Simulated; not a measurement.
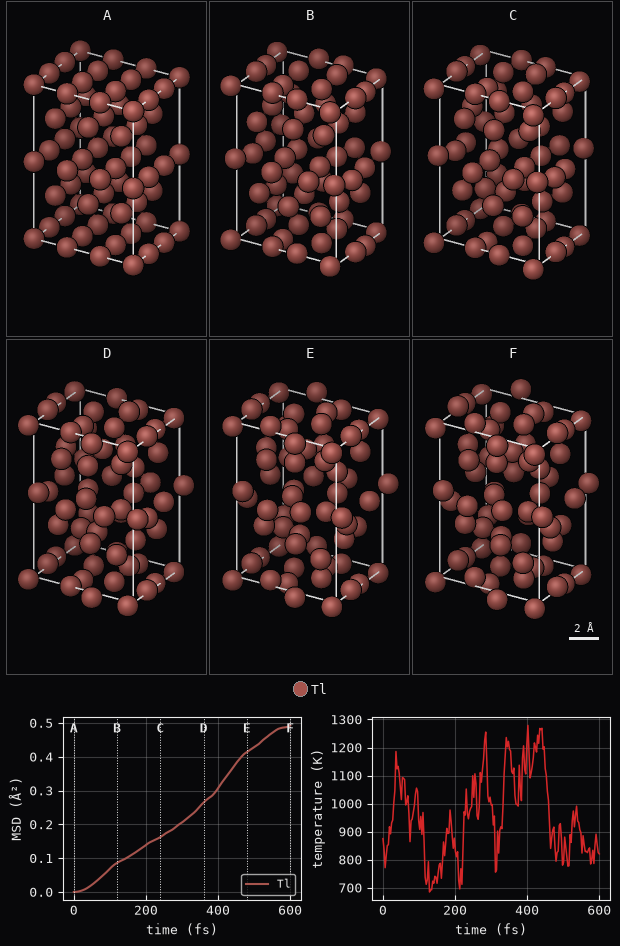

A Born-Oppenheimer molecular dynamics run of a 36-atom cell of Tl, 600 fs long. The cell was cut from the hcp crystal. Frames (A at 0 fs, B at 120 fs, C at 240 fs, D at 360 fs, E at 480 fs, F at 600 fs) and the history of the run. A spheres-only model of the simulation cell, seen slightly off an axis.

Level of theory: DFT PBEsol, scalar-relativistic, plane waves, PAW. Run with plane-wave cutoff 420 eV; k-point mesh 1 × 1 × 1; Fermi-Dirac smearing 0.1 eV; low-accuracy preset; Langevin thermostat (NVT); set temperature 900 K; time step 3 fs; friction 0.02 per fs.

The input:
```yaml
accuracy: low
crystal:
  lattice:
    - [10.38, 0.0, 0.0]
    - [-5.19, 8.989344, 0.0]
    - [0.0, 0.0, 11.06508]
  atoms:
    - { symbol: Tl, position: [0.0, 0.0, 0.0] }
    - { symbol: Tl, position: [0.1111111, 0.2222222, 0.25] }
    - { symbol: Tl, position: [0.0, 0.0, 0.5] }
    - { symbol: Tl, position: [0.1111111, 0.2222222, 0.75] }
    - { symbol: Tl, position: [0.0, 0.3333333, 0.0] }
    - { symbol: Tl, position: [0.1111111, 0.5555556, 0.25] }
    - { symbol: Tl, position: [0.0, 0.3333333, 0.5] }
    - { symbol: Tl, position: [0.1111111, 0.5555556, 0.75] }
    - { symbol: Tl, position: [0.0, 0.6666667, 0.0] }
    - { symbol: Tl, position: [0.1111111, 0.8888889, 0.25] }
    - { symbol: Tl, position: [0.0, 0.6666667, 0.5] }
    - { symbol: Tl, position: [0.1111111, 0.8888889, 0.75] }
    - { symbol: Tl, position: [0.3333333, 0.0, 0.0] }
    - { symbol: Tl, position: [0.4444444, 0.2222222, 0.25] }
    - { symbol: Tl, position: [0.3333333, 0.0, 0.5] }
    - { symbol: Tl, position: [0.4444444, 0.2222222, 0.75] }
    - { symbol: Tl, position: [0.3333333, 0.3333333, 0.0] }
    - { symbol: Tl, position: [0.4444444, 0.5555556, 0.25] }
    - { symbol: Tl, position: [0.3333333, 0.3333333, 0.5] }
    - { symbol: Tl, position: [0.4444444, 0.5555556, 0.75] }
    - { symbol: Tl, position: [0.3333333, 0.6666667, 0.0] }
    - { symbol: Tl, position: [0.4444444, 0.8888889, 0.25] }
    - { symbol: Tl, position: [0.3333333, 0.6666667, 0.5] }
    - { symbol: Tl, position: [0.4444444, 0.8888889, 0.75] }
    - { symbol: Tl, position: [0.6666667, 0.0, 0.0] }
    - { symbol: Tl, position: [0.7777778, 0.2222222, 0.25] }
    - { symbol: Tl, position: [0.6666667, 0.0, 0.5] }
    - { symbol: Tl, position: [0.7777778, 0.2222222, 0.75] }
    - { symbol: Tl, position: [0.6666667, 0.3333333, 0.0] }
    - { symbol: Tl, position: [0.7777778, 0.5555556, 0.25] }
    - { symbol: Tl, position: [0.6666667, 0.3333333, 0.5] }
    - { symbol: Tl, position: [0.7777778, 0.5555556, 0.75] }
    - { symbol: Tl, position: [0.6666667, 0.6666667, 0.0] }
    - { symbol: Tl, position: [0.7777778, 0.8888889, 0.25] }
    - { symbol: Tl, position: [0.6666667, 0.6666667, 0.5] }
    - { symbol: Tl, position: [0.7777778, 0.8888889, 0.75] }
basis:
  ecutwfc: 420.0
kpoints:
  mp_grid: { grid: [1, 1, 1] }
hamiltonian:
  xc: pbesol
scf:
  occupations: { method: fermi_dirac, width: 0.1 }
  lower_state_search: "off"
md:
  timestep: 3
  n_steps: 200
  ensemble: nvt_langevin
  temperature: 900.0
  initial_velocities: maxwell_boltzmann
  seed: 189909
  friction: 0.02
```

Run as
```bash
dft run input.yaml --threads 4 --pin off --max-ram 10240MiB --backend cpu --events-out ev --progress --plain --runs-dir out
```

### Describe the run.

Root-mean-square distances from the starting positions over the second half, with the common drift of all atoms taken out: Tl 0.60 Å. The potential energy sinks well below that of the force-free first frame, so the starting arrangement isn't stable at these settings: the atoms shift into a lower-energy one. With so coarse a k-point mesh for this cell that can be an artefact of the sampling. The mean temperature in the second half is 986 K (standard deviation 154 K). The potential energy still changes at the end, so equilibrium isn't shown. The potential energy in the second half lies on average 59.3 meV per atom below the first frame.

Limits of the set-up: the k-point mesh may be coarse for a cell with partly filled bands; the program's low-accuracy preset was used.

The PBEsol dynamics run behind this (36 atoms in its input) took 13 min of wall time on 4 threads of Intel Xeon Platinum 8259CL (Skylake/Cascade Lake), with a peak memory of 1.3 GiB. The host was shared with other jobs. The program was a development build.
